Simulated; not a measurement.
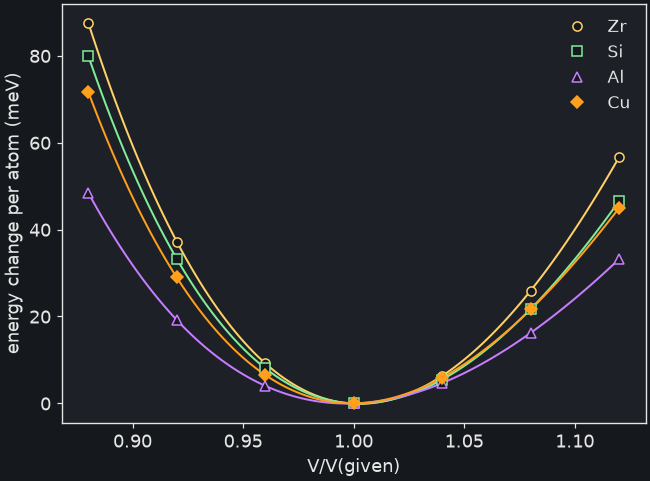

Energy change per atom against V/V(given), with one curve for each element, for Al, Cu, Si and Zr (all in space group Pm-3m (No. 221)).

Settings that differ: Zr: k mesh 12×12×12; Si: k mesh 14×14×14; Al: k mesh 13×13×13; Cu: k mesh 14×14×14; V(given) differs: Zr 26.00 Å³/atom, Si 17.36 Å³/atom, Al 21.67 Å³/atom, Cu 14.81 Å³/atom.

The fitted equilibrium volumes, smallest first, are Cu 14.80, Si 17.41, Al 21.61, Zr 26.07 Å³/atom. The fitted bulk moduli, smallest first, are Al 40.8, Zr 59.8, Si 77.0, Cu 84.1 GPa.

Calculation: plane-wave DFT, scalar-relativistic PAW made under PBE with cores redone for the functional, no dispersion; the given relaxed cell is scaled uniformly, energy at zero smearing counts from the unscaled cell, pressure at the given Fermi-Dirac smearing is positive in compression. Level: BLYP, no spin polarisation.

wave cutoff 420 eV; smearing width 0.1 eV.

Input of one of the runs behind the figure:
```
crystal:
  lattice:
    - [2.6717280212, 0.0, 0.0]
    - [0.0, 2.6717280212, 0.0]
    - [0.0, 0.0, 2.6717280212]
  atoms:
    - { symbol: Al, position: [0.0, 0.0, 0.0] }
hamiltonian:
  xc: blyp
  pseudopotentials:
    kind: paw
    paw:
      Al: "pseudopotentials/Al.paw"
basis:
  ecutwfc: 420
  fft_grid_basis: typed
kpoints:
  mp_grid: { grid: [13, 13, 13], shift: [0, 0, 0] }
magnetization:
  spin_polarized: false
scf:
  occupations: { method: fermi_dirac, width: 0.1 }
  lower_state_search: "off"
output:
  stress: true
  write_density: true
  write_potential: true
  elf: true
  volumetric_format: npy
```

Cost: 28 timed runs behind this (BLYP equation of state) took 0.49 to 2 s of wall time each (median 0.89 s), on 2 threads of Arm Neoverse N1 or Arm Neoverse V1 (where recorded). Some hosts were shared, and the program was a development build.
